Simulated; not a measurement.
System: ZnSe, space group P6_3mc (No. 186) (cell built by us, not taken from a database).

Starting cell:
```
CELL_PARAMETERS angstrom
3.97747 0.00000 0.00000
-1.98873 3.44459 0.00000
0.00000 0.00000 6.53095
ATOMIC_POSITIONS crystal
Zn 0.33333 0.66667 0.00051
Zn 0.66667 0.33333 0.50051
Se 0.33333 0.66667 0.37449
Se 0.66667 0.33333 0.87449
```

How it was computed, with an electronic-structure code: Born effective charges by linear response at the zone centre, in units of the proton charge, Cartesian axes of the given cell; DFT, PBEsol, plane waves, PAW. Level: PBEsol, no spin polarisation.

- periodic directions: 3
- potentials: PAW
- wave cutoff: 420 eV
- k mesh: 6×6×4

Describe the result: the mean Born effective charge of each atom. The cases: Zn 1; Zn 2; Se 1; Se 2.

All are equal in size, 1.98 e, and the charges add up to 0.00 e. The diagonal components of each atom differ by at most 0.13 e. The Born charge xx, in e, is 1.938 for Zn 1, 1.938 for Zn 2, −1.938 for Se 1 and −1.938 for Se 2. The Born charge zz, in e, is 2.065 for Zn 1, 2.065 for Zn 2, −2.065 for Se 1 and −2.065 for Se 2.

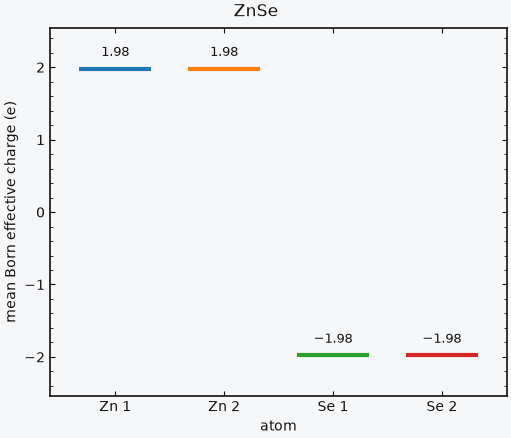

Caveats: field response not settled on the k mesh.

Timing: a run of the PBEsol phonon calculation behind this took 4.1 min of wall time on 2 threads (processor not recorded). The program was a development build.
